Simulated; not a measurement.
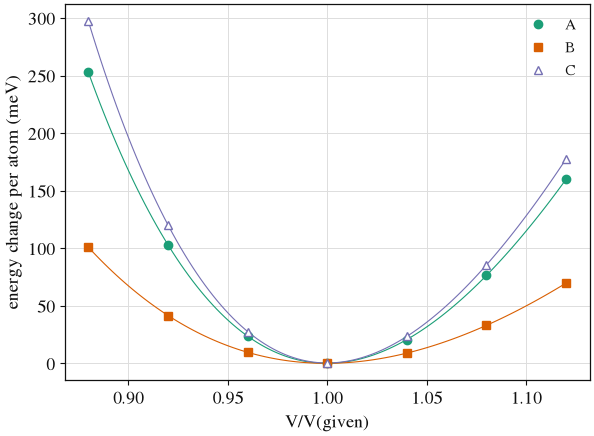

The figure shows the energy change per atom against V/V(given), with one curve for each element, for Ir, Ru and Ti (all in space group P6/mmm (No. 191)). The labels are replaced by letters.

Computed with an electronic-structure code: plane-wave DFT, scalar-relativistic PAW made under PBE with cores redone for the functional, no dispersion; the given relaxed cell is scaled uniformly, energy at zero smearing counts from the unscaled cell, pressure at the given Fermi-Dirac smearing is positive in compression. Level: r2SCAN, spin-polarised.

wave cutoff 500 eV; smearing width 0.05 eV.

**Which letter stands for which compound?**

A: Ru; B: Ti; C: Ir.

Note: search for a lower magnetic state is off.

Run times: 21 timed runs behind this (r2SCAN equation of state) needed 18 to 74 s of wall time each (median 39 s), on 2 threads of various Arm Neoverse and Intel Xeon processors. Shared hosts; development build.
